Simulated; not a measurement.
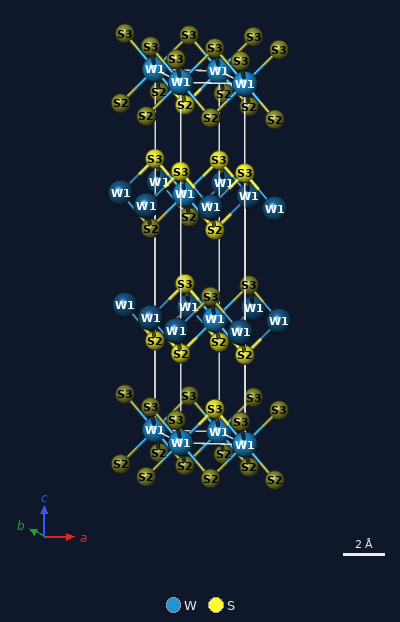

Fig. 1: The structure (ball-and-stick view of the cell 3 times as large as that of the calculation, set on its symmetry axes, seen at an oblique angle; neighbours outside the cell are drawn fainter; atoms are numbered from 1 in the order of the input).

## WS2: a failed or faulty run and its cure

System: WS2 (R-3m, 3 atoms in the cell).
Method of the first run: DFT, PBEsol, plane waves, PAW, no spin polarisation.

The structure was built on a prototype by a generator. The run did not end well. The geometry comes from this level: r2scan-rvv10. Text and figures count atoms from 1; the logs count them from 0 in places.

**Input file, the first run**
```yaml
crystal:
  lattice:
    - [1.5985959956, 0.9229498284, 6.0871024982]
    - [-1.5985959956, 0.9229498284, 6.0871024982]
    - [0.0, -1.8458996568, 6.0871024982]
  atoms:
    - { symbol: W, position: [0.0, 0.0, 0.0] }
    - { symbol: S, position: [0.2477300228, 0.2477300228, 0.2477300228] }
    - { symbol: S, position: [0.7522699772, 0.7522699772, 0.7522699772] }
kpoints:
  mp_grid: { grid: [6, 6, 6] }
hamiltonian:
  xc: pbesol
scf:
  occupations: { method: fermi_dirac, width: 0.02 }
  n_extra_bands: 4
  max_iter: 2
output:
  forces: true
  stress: true
  eigenvalues: true
```

Command:
```bash
dft run input.yaml --threads 4 --pin off --max-ram 3686MiB --backend cpu --events-out ev --progress --plain --runs-dir out
```

Hardware: 4 threads of Arm Neoverse V2, 128 GiB of memory available, shared host.

**Output, shortened to warnings, some set-up lines, iterations and results (the first run)**
```
Error: did not converge after 2 iterations: dr2 = 7.96e-3 (threshold 1.00e-7), under the density mixer `msr1`, which `scf.mixing.algorithm: auto` chose by the deck's other keys (type `scf.mixing.algorithm: msr1` to keep it); raise `scf.max_iter`, which need not help a stalled SCF, or adjust the mixing (`scf.mixing`) or, under a smearing, its width (`scf.occupations.width`, in either direction: …
Basis set: ecut = 420 eV, 1071 PW (Γ), FFT grids on a1−a3, a2−a3, a3, exchange–correlation on 48×48×90 points (8 copies of the dense FFT grid, shifted against one another)
Symmetry: 12 space group operations
k-points: 32 of 216
Initial density: superposition of atomic densities (neutral atoms: chi_scale 0, normalization atom), corrected by the library's trained network
[...]
SCF iter   1: F=—  HF=-12028.235844 eV  |F-HF|=—  |Δ(HF+E_count)|=         —  Δρ=5.79e-3  dr2=1.79e-2  ethr=1.77e-3  ⟨swp⟩=4.4  Hψ=6042  notcnv=0
SCF iter   2: F=—  HF=-12028.234207 eV  |F-HF|=—  |Δ(HF+E_count)|=   1.64e-3  Δρ=3.32e-3  dr2=7.96e-3  ethr=6.88e-5  ⟨swp⟩=3.7  Hψ=3540  notcnv=0
Error: did not converge after 2 iterations: dr2 = 7.96e-3 (threshold 1.00e-7), under the density mixer `msr1`, which `scf.mixing.algorithm: auto` chose by the deck's other keys (type `scf.mixing.algorithm: msr1` to keep it); raise `scf.max_iter`, which need not help a stalled SCF, or adjust the …
```

Question: What should be changed in this input?

Answer: Some settings of this run were drawn to be unusual or wrong. The run did not converge. Its last values aren't those of a finished run.

A run of the same system that converges differs from this input as follows (lines with − go, lines with + come):
```diff
-  max_iter: 2
```

**Output, shortened to warnings, some set-up lines, iterations and results (the second run)**
```
Basis set: ecut = 420 eV, 1071 PW (Γ), FFT grids on a1−a3, a2−a3, a3, exchange–correlation on 48×48×90 points (8 copies of the dense FFT grid, shifted against one another)
Symmetry: 12 space group operations
k-points: 32 of 216
Initial density: superposition of atomic densities (neutral atoms: chi_scale 0, normalization atom), corrected by the library's trained network
[...]
SCF iter   1: F=—  HF=-12028.235790 eV  |F-HF|=—  |Δ(HF+E_count)|=         —  Δρ=5.77e-3  dr2=1.75e-2  ethr=1.77e-3  ⟨swp⟩=6.1  Hψ=3181  notcnv=0
SCF iter   2: F=—  HF=-12028.234225 eV  |F-HF|=—  |Δ(HF+E_count)|=   1.56e-3  Δρ=3.26e-3  dr2=7.16e-3  ethr=6.74e-5  ⟨swp⟩=2.1  Hψ=1202  notcnv=0  defer=2
SCF iter   3: F=—  HF=-12028.232037 eV  |F-HF|=—  |Δ(HF+E_count)|=   2.19e-3  Δρ=6.33e-4  dr2=2.93e-4  ethr=2.75e-5  ⟨swp⟩=2.0  Hψ=956  notcnv=0  defer=2
SCF iter   4: F=—  HF=-12028.231970 eV  |F-HF|=—  |Δ(HF+E_count)|=   6.65e-5  Δρ=1.03e-4  dr2=4.76e-6  ethr=1.13e-6  ⟨swp⟩=2.0  Hψ=786  notcnv=0  defer=2
SCF iter   5: F=—  HF=-12028.231956 eV  |F-HF|=—  |Δ(HF+E_count)|=   1.41e-5  Δρ=1.55e-5  dr2=2.51e-7  ethr=1.83e-8  ⟨swp⟩=2.1  Hψ=810  notcnv=0  defer=2
SCF iter   6: F=-12028.231956 eV  HF=-12028.231956 eV  |F-HF|=4.44e-9  |Δ(HF+E_count)|=   4.71e-8  Δρ=5.61e-6  dr2=2.60e-8  ethr=3.85e-10  ⟨swp⟩=6.3  Hψ=2533  notcnv=0
SCF 1 converged in 6 iterations: F = -12028.231956 eV  dr2 = 2.60e-8
SCF converged after 6 iterations
Free energy (F): -12028.231956 eV
Harris-Foulkes:  -12028.231956 eV  (|F-HF|=4.44e-9)
Internal energy: -12028.231007 eV  (E = F + TS)
E sigma→0 (E₀):  -12028.231482 eV
Entropy (-TS):   -0.000949 eV (-0.316 meV/atom)
Fermi energy:    11.411833 eV
--- Per-component energies (eV) ---
  E_band       = -193.037496
  E_kinetic    = 665.090910
  E_local      = -1708.071171  (includes V_loc(G=0)·N_el)
  E_nonlocal   = 60.503592
  E_hartree    = 670.311862
  E_xc         = -457.789794
  E_vxc        = -413.820969  (∫ρ·V_xc dr)
  E_paw        = -9604.466458  (= ΣΔE_a)
  E_vpaw       = -137.359280  (= ΣTr[D̂ρ^β])
  E_aug_tail   = -0.000063  (compensation charges beyond the density's cutoff)
  E_ewald      = -1654.155576
  E_core_change = 0.345691  (= ΣΔE_core)
  E_smearing   = -0.000949  (= −TS)
  E_closure    = 0.000000  (closes the sum)
  Σ components = -12028.231956   (vs F -12028.231956, Δ=0.00e0)
--- Forces (eV/Å), atoms counted from 1 ---
  atom   1  W     -0.00000000     0.00000000     0.00000000
  atom   2  S      0.00000000     0.00000000     0.07688676
  atom   3  S      0.00000000    -0.00000000    -0.07688676
  max |Σ_I F_I| component: 1.39e-17 eV/Å
--- Stress (GPa, compression-positive) ---
       -2.701073       0.000000       0.000000
        0.000000      -2.701073       0.000000
        0.000000       0.000000      -0.689482
  P = ⅓ Tr σ = -2.0305 GPa (-20.305 kbar)
```

**The two runs side by side**

| quantity | the first run | the second run |
| --- | --- | --- |
| outcome | not converged | converged |
| free energy per atom (eV) | – | −4009.4107 |
| gap on the mesh (eV) | – | 0.00 |
| pressure (GPa) | – | −2.03 |
| volume per atom (Å³) | – | 17.96 |
| largest force (eV/Å) | – | 0.077 |
| SCF iterations | – | 6 |
| irreducible k-points | – | 32 |
| plane waves at Γ | – | 1071 |
| wall time (shared host) | 0.52 s | 0.69 s |

Notes on the second run: Spin–orbit coupling is left out, which matters for W.
